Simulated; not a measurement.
## MoS: single-point calculation (part 2 of 2)

The same run, continued: MoS (F-43m, 4 atoms in the cell); DFT r2SCAN, scalar-relativistic, plane waves, PAW, spin-polarised; cutoff 500 eV, 12×12×6 k-mesh, Gaussian smearing of 0.05 eV, collinear spins. The structure was built on a prototype by a generator; it need not be a known phase. It belongs to a series of runs on one base structure; here: antiferromagnetic, doubled cell, propagation vector (0, 0, 1/2).

Geometry of the input (Å; fractional positions):
```
0.0000  2.6777  2.6777
2.6777  0.0000  2.6777
5.3553  5.3553  0.0000
Mo 0.0000  0.0000  0.0000
S  0.2500  0.2500  0.1250
Mo 0.0000  -0.0000  0.5000
S  0.2500  0.2500  0.6250
```

### The program's output, continued
```
SCF iter   1: F=—  HF=-11747.114672 eV  |F-HF|=—  |Δ(HF+E_count)|=         —  Δρ=2.16e-6 (↑2.16e-6 ↓2.16e-6)  dr2=7.38e-9  dr2_τ=2.02e-10  dr2_m=9.14e-10  M=0.000 μB ∫|m|=2.349 μB  ethr=1.84e-11  ⟨swp⟩=1.0  Hψ=26982  notcnv=0
spin=Collinear: Kerker preconditioning applied to the charge; magnetization (m = ρ↑ − ρ↓) channel mixes plain (no charge-response kernel on spin).
SCF iter   2: F=—  HF=-11747.122147 eV  |F-HF|=—  |Δ(HF+E_count)|=   7.48e-3  Δρ=4.93e-3 (↑4.93e-3 ↓4.31e-3)  dr2=2.64e-1  dr2_τ=2.12e-3  dr2_m=2.52e-3  M=0.442 μB ∫|m|=1.865 μB  ethr=2.50e-6  ⟨swp⟩=1.0  Hψ=27539  notcnv=0
SCF iter   3: F=—  HF=-11747.112393 eV  |F-HF|=—  |Δ(HF+E_count)|=   9.75e-3  Δρ=7.88e-4 (↑7.41e-4 ↓7.88e-4)  dr2=1.70e-3  dr2_τ=5.00e-5  dr2_m=3.09e-4  M=0.195 μB ∫|m|=2.251 μB  ethr=2.50e-6  ⟨swp⟩=1.0  Hψ=16334  notcnv=0
SCF iter   4: F=—  HF=-11747.114673 eV  |F-HF|=—  |Δ(HF+E_count)|=   2.28e-3  Δρ=3.65e-5 (↑3.30e-5 ↓3.65e-5)  dr2=1.50e-5  dr2_τ=9.97e-8  dr2_m=6.06e-8  M=0.004 μB ∫|m|=2.349 μB  ethr=2.50e-6  ⟨swp⟩=1.0  Hψ=12283  notcnv=0
an SCF towards the filling of the open d shells in which the orbitals that avoid the neighbouring atoms hold both spins ahead of the others, with the run's symmetry operations kept and the antiferromagnet's anti-translation given up, reached no lower state that the run goes on to. This is no proof of a minimum
WARN: an SCF from ferromagnetic starting moments (-3.00, 0.00, -3.00, 0.00 Bohr magnetons, atom by atom) was not made, by what the run has read of turns of its moments that order reads lower: the deck asks for what bars it, or types moments that do (magnetization.spin_polarized, in the input reference, names some of the keys), or the run goes by scf.lower_state_search: light, the default, which as a rule tries one only behind a close that has lost an order of both signs, or on which an open d or half-filled 4f shell of a PAW file has lost a moment that was set nearer to Hund's than to what is left; or, under a Hubbard U, one that names an f shell that the input leaves bare beside given moments, or a larger moment for a shell of low spin that is given one. standard, with a start from the atoms, tries one behind each close (in a relaxation, ahead of its steps or at their end). To set out from that order, type those moments (crystal.atoms[].spin; where shells were raised to Hund's moment, beside crystal.symmetry.detect: false) under scf.lower_state_search: light. The bands of the close that named these starting moments, or of the one ahead of a search that led to it (under cold or Methfessel-Paxton smearing those of the Gaussian ahead of it) read a cost of -31.92 meV for the turn to them, carried on from a small turn (-31.92 by the pairs of d shells alone)
this state was not tested for a lower state beside it, because the mixer in use, unlike msr1, does not test its closes by its own steps (another_mixer; see scf.mixing.algorithm and scf.lower_state_search)
SCF converged after 17 iterations
Magnetization: 0.0000 μB (20.0000 up, 20.0000 down)
Absolute magnetization: 2.3492 μB (∫|ρ↑−ρ↓|, with the PAW one-centre terms)
Spin contamination: 0.9764 ħ² per cell (⟨S²⟩ above its minimum at these occupations)
Per-site moments (μB) at R_I (Å): [(0.7515140440889995, 0.9565528708781773), (0.005151675535335567, 0.9565528708781773), (-0.7515140440889995, 0.9565528708781772), (-0.005151675535335475, 0.9565528708781772)]
Free energy (F): -11747.114672 eV
Harris-Foulkes:  -11747.114672 eV  (|F-HF|=3.27e-10)
Internal energy: -11747.110123 eV  (E = F + TS)
E sigma→0 (E₀):  -11747.112397 eV
Entropy (-TS):   -0.004550 eV (-1.137 meV/atom)
Fermi energy:    12.101808 eV
--- Per-component energies (eV) ---
  E_band       = -341.298802
  E_kinetic    = 1102.791507
  E_local      = -2724.110544  (includes V_loc(G=0)·N_el)
  E_nonlocal   = 346.008514
  E_hartree    = 947.579749
  E_xc         = -540.231754
  E_vxc        = -701.024329  (∫ρ·V_xc dr)
  E_paw        = -7656.126019  (= ΣΔE_a)
  E_vpaw       = -302.851286  (= ΣTr[D̂ρ^β])
  E_aug_tail   = 0.000004  (compensation charges beyond the density's cutoff)
  E_vtau       = 42.729843  (kinetic-family band-sum trace: ∫τ·v_τ [+ j·A + Jᵃ·Aᵃ] dr)
  E_ewald      = -3222.359639
  E_core_change = -0.661941  (= ΣΔE_core)
  E_smearing   = -0.004550  (= −TS)
  E_closure    = 0.000000  (closes the sum)
  Σ components = -11747.114672   (vs F -11747.114672, Δ=0.00e0)
--- Forces (eV/Å), atoms counted from 1 ---
  atom   1  Mo    -0.05290222    -0.05290222     0.05290222
  atom   2  S      0.05290792     0.05290792    -0.05290792
  atom   3  Mo    -0.05290222    -0.05290222     0.05290222
  atom   4  S      0.05290792     0.05290792    -0.05290792
  max |Σ_I F_I| component: 1.14e-5 eV/Å
--- Stress (GPa, compression-positive) ---
       -0.458088       0.147801      -0.147801
        0.147801      -0.458088      -0.147801
       -0.147801      -0.147801      -0.458088
  P = ⅓ Tr σ = -0.4581 GPa (-4.581 kbar)
--- Band table (eV; the first three rows and the last of 196) ---
  k-point 0 ↑: bands = ["-51.1738", "-50.3811", "-24.6781", "-24.6747", "-24.6747", "-23.7993", "-23.7509", "-23.7509", "-3.6968", "-2.8925", "5.7086", "6.0424", "6.0424", "6.0763", "6.5259", "6.5259", "10.8552", "10.8552", "12.0917", "12.2153", "12.2153", "13.8916", "14.5181", "14.5181", "16.5512", "16.6621", "16.6621", "16.7030"]
  k-point 1 ↑: bands = ["-51.1738", "-50.3811", "-24.6772", "-24.6747", "-24.6747", "-23.8004", "-23.7509", "-23.7509", "-3.6435", "-2.9461", "5.6798", "6.0056", "6.0768", "6.0768", "6.5069", "6.5069", "10.7930", "10.7930", "12.0864", "12.0864", "12.3879", "14.1344", "14.8160", "14.8160", "16.4021", "16.6593", "16.6593", "16.6762"]
  k-point 2 ↑: bands = ["-51.1738", "-50.3811", "-24.6756", "-24.6746", "-24.6746", "-23.8024", "-23.7510", "-23.7510", "-3.4972", "-3.0930", "5.6447", "5.8509", "6.1624", "6.1624", "6.4523", "6.4523", "10.6714", "10.6714", "11.8836", "11.8836", "13.1616", "14.5915", "15.4631", "15.4631", "15.9542", "16.5422", "16.5422", "16.7384"]
  k-point 97 ↓: bands = ["-51.1688", "-50.3760", "-24.7470", "-24.7206", "-24.6633", "-23.8270", "-23.7987", "-23.7896", "-2.7024", "-2.6865", "5.8213", "5.8481", "6.3713", "6.5026", "7.0776", "7.1047", "10.0910", "10.4735", "11.0186", "11.6535", "11.8922", "12.7623", "13.6662", "14.3151", "14.5470", "14.9771", "19.0161", "19.1212"]
--- Löwdin populations: 4 sites ---
  site symbol       q [e]    m [muB]
     0     Mo     13.8676     1.1452
     1      S      5.9321    -0.0120
     2     Mo     13.8676    -1.1452
     3      S      5.9321     0.0120
  spilling = 0.010015 (of n_electrons = 40.000000)
```

### File populations.tsv
```
# site	symbol	l	j	q_up	q_dn
# orbitals = lowdin
# n_electrons = 40.000000
# spilling = 0.010015
0	Mo	0_4S	-	0.987264	0.987154
0	Mo	0_5S	-	0.247253	0.231943
0	Mo	1_4P	-	2.991165	2.990925
0	Mo	2_4D	-	3.280733	2.151177
1	S	0_3S	-	0.792741	0.790564
1	S	1_3P	-	2.167301	2.181471
2	Mo	0_4S	-	0.987154	0.987264
2	Mo	0_5S	-	0.231943	0.247253
2	Mo	1_4P	-	2.990925	2.991165
2	Mo	2_4D	-	2.151177	3.280733
3	S	0_3S	-	0.790564	0.792741
3	S	1_3P	-	2.181471	2.167301
```

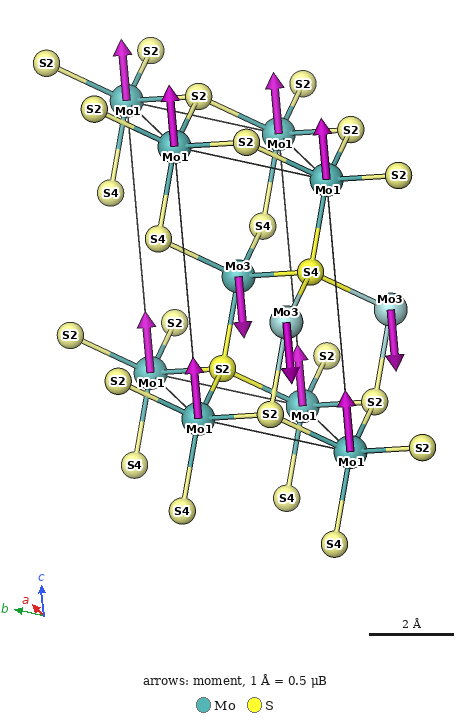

Fig. 1: Magnetic moments of the sites as pink arrows (ball-and-stick view of the reduced cell, seen at an oblique angle; neighbours outside the cell are drawn fainter; atoms are numbered from 1 in the order of the input); small moments hardly show. The run is collinear, so the axis drawn is arbitrary. Site moments: Mo1 (0.75 μB); Mo3 (−0.75 μB). They are counted near the atoms and needn't add up to the moment of the cell.

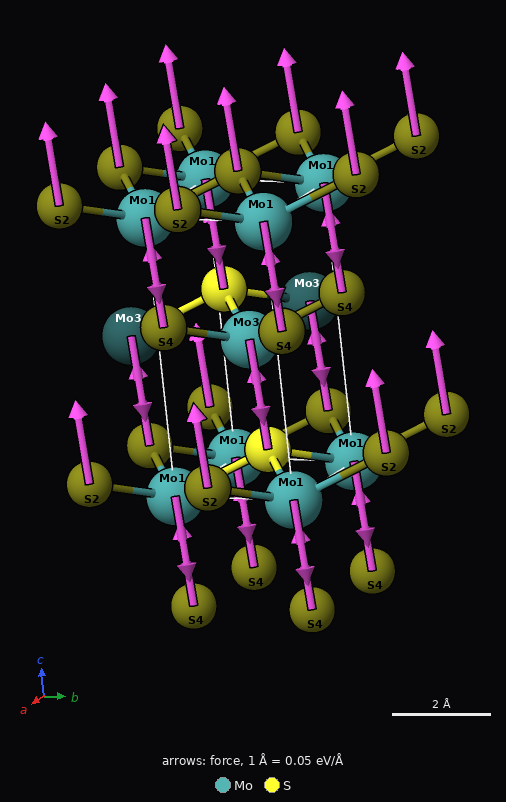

Fig. 2: Forces on the atoms as pink arrows (ball-and-stick view of the reduced cell, seen slightly off an axis; neighbours outside the cell are drawn fainter; atoms are numbered from 1 in the order of the input). The largest act on S2, S4 (0.09 eV/Å); Mo1, Mo3 (0.09 eV/Å). The geometry is not a stationary point of this energy.

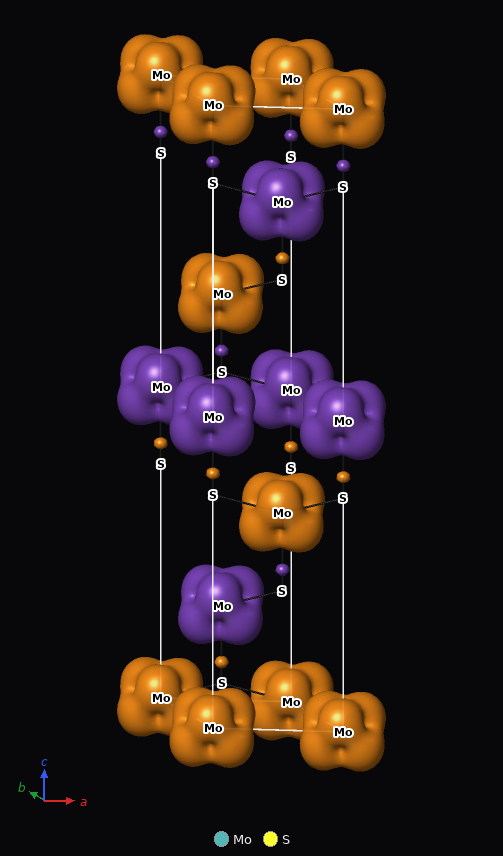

Fig. 3: Isosurfaces of the magnetisation density (up minus down) at +0.04 (orange) and −0.04 e/Å³ (purple), seen slightly off an axis. Sticks mark near contacts. The outline is the cell set on symmetry axes of the magnetic structure. The cell of the calculation (4 atoms) carries 0.0 μB net. In a PAW calculation such maps are meaningful between the atoms, not at the nuclei.

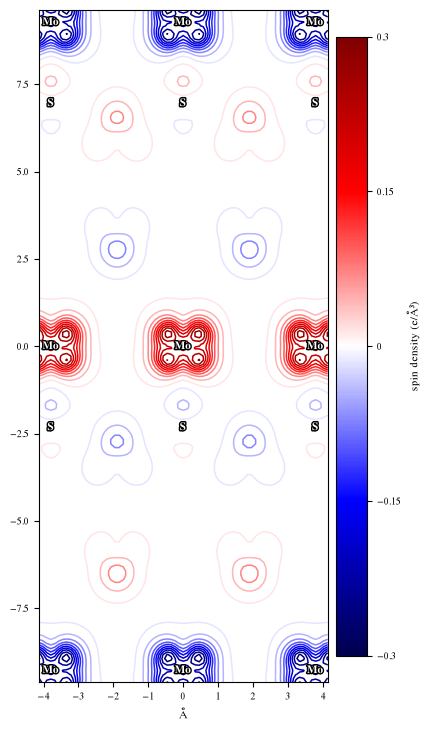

Fig. 4: Spin density on the (100) plane of the conventional cell of the magnetic structure. The section cuts through Mo and S sites. The cell of the calculation (4 atoms) carries 0.0 μB net.

### Key numbers

| quantity | value |
| --- | --- |
| outcome | converged |
| space group (tolerance 0.01 Å) | F-43m (216) |
| electrons treated | 40 |
| free energy | −11747.1147 eV |
| Fermi energy | 12.102 eV |
| gap on the k-point mesh | none (metallic) |
| net moment of the cell | 0.00 μB |
| integrated absolute moment | 2.35 μB |
| pressure | −0.46 GPa |
| largest force (length of the vector) | 0.092 eV/Å |
| wall time | 2.9 min (CPU time 5.8 min) |
| peak memory | 1.6 GiB |

### Remarks

The electronic state found may not be the lowest one. The program warns: another magnetic order may lie lower; no lower state was ruled out.

Hardware: 2 threads of Arm Neoverse V2. The host was shared with other jobs. The program was a development build.
